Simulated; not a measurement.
A series of calculations on O$_{32}$Sr$_{33}$

### Relaxation

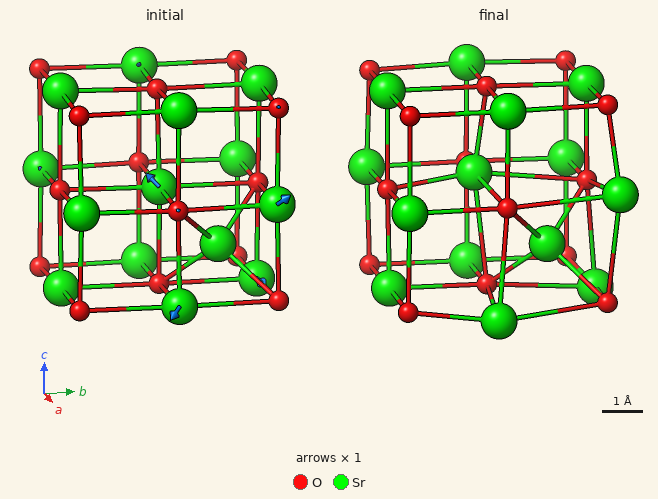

The structure of a defect cell of composition O₃₂Sr₃₃ (cell charge +2) before (left) and after (right) a relaxation, at one scale. The blue arrows give the displacements, at their true length.

A ball-and-stick model of the atoms within 5.0 Å of the atom that moves most (axes of the cell of the calculation (origin shifted)), seen slightly off an axis.

Method: DFT, PBEsol, PAW, plane waves. Set-up: plane-wave cutoff 420 eV; k-point mesh 1 × 1 × 1; mesh shifted by (0.25, 0.25, 0.25); no spin polarisation; atoms relaxed in a fixed cell; force threshold 0.03 eV/Å; at most 80 steps.

Summarise the run.

The energy falls by 10.049 eV per cell of the calculation in 5 geometry steps. Largest force component: 7.7 eV/Å at the start, 0.0062 eV/Å at the end. The atom that moves furthest is a Sr atom (0.54 Å along [−1 −1 1]). By element the largest moves are Sr 0.54 Å, O 0.13 Å. The cell doesn't change. Among the contacts that change: Sr–Sr 3.591 → 4.472 Å, Sr–Sr 2.193 → 2.739 Å, Sr–Sr 2.218 → 2.739 Å, O–Sr 2.509 → 2.912 Å. Among the angles between lasting bonds that change: O–Sr–O 179.2° → 162.8°, O–Sr–O 178.3° → 162.8°, O–Sr–O 87.9° → 102.4°. The run took 4.1 s on 1 × NVIDIA GB200 with 8 threads of Arm Neoverse-V2, peak memory 1.9 GiB.

Limits of the set-up: the cell is charged, on a uniform background, and energies carry no finite-size correction.

### Relaxation

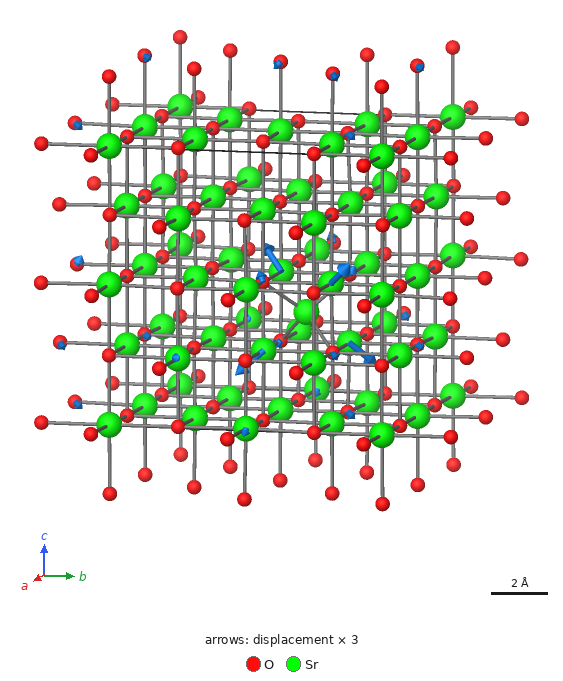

A relaxation of a defect cell of composition O32Sr33. The starting structure is drawn; blue arrows show the displacements, 3 times their true length.

Style: ball-and-stick. Shown: the cell of the calculation (origin shifted), slightly off an axis.

These are results of an electronic-structure code, DFT, PBEsol, PAW, plane waves, not measurements. Settings: plane-wave cutoff 420 eV; k-point mesh 1 × 1 × 1; mesh shifted by (0.25, 0.25, 0.25); no spin polarisation; atoms relaxed in a fixed cell; force threshold 0.03 eV/Å; at most 80 steps.

**Atoms of which element are displaced furthest, and by how much?**

Strontium: up to 0.51 Å, against 0.16 Å for oxygen.

**What did the optimiser do to the structure, and how much energy did it gain?**

Over 7 geometry steps the energy falls by 7.984 eV per cell of the calculation. The largest force component goes from 6.5 to 0.015 eV/Å. The largest move is that of a Sr atom, 0.51 Å roughly along [−1 −1 1]. Largest moves by element: Sr 0.51 Å, O 0.16 Å. The cell doesn't change. Among the contacts that change: Sr–Sr 3.591 → 4.460 Å, Sr–Sr 2.193 → 2.696 Å, Sr–Sr 2.218 → 2.700 Å, O–Sr 2.509 → 2.956 Å. Among the angles between lasting bonds that change: O–Sr–O 87.9° → 102.9°, O–Sr–O 179.1° → 164.9°, O–Sr–O 179.3° → 165.9°.

### Defect

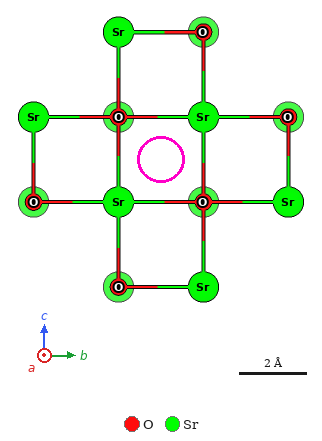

Perfect SrO. The picture is a ball-and-stick view of the atoms within 4.6 Å of one point, in a slice 4.2 Å thick across the line of sight, seen along the a axis.

Computed with DFT, PBEsol, PAW, plane waves. Set-up: plane-wave cutoff 420 eV; k-point mesh 1 × 1 × 1; mesh shifted by (0.25, 0.25, 0.25); no spin polarisation. Fermi-Dirac smearing of 0.01 eV. A uniform background neutralises the charged cell. The axes drawn are those of the host's conventional cell.

An extra strontium atom is put between the host's atoms (an interstitial) at the ringed place, in charge state +2. The supercell has 64 sites, and the atoms are relaxed at the host's cell.

### How do the neighbours respond?

The Sr atom starts at a place that has, in the undisturbed host, about 4 Sr at 2.22 Å, 4 O at 2.22 Å around it and ends with 4 O at 2.26 Å. Of the host's atoms, a strontium atom moves furthest from its site, by 0.52 Å.

The relaxed defect, seen from the same direction:

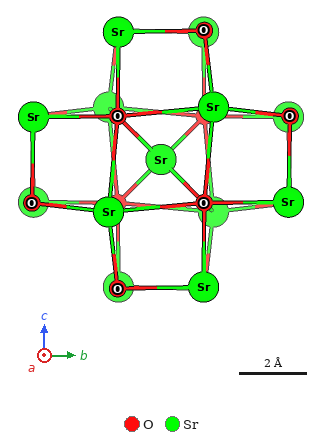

Limits of the set-up: the cell is charged, on a uniform background, and energies carry no finite-size correction.
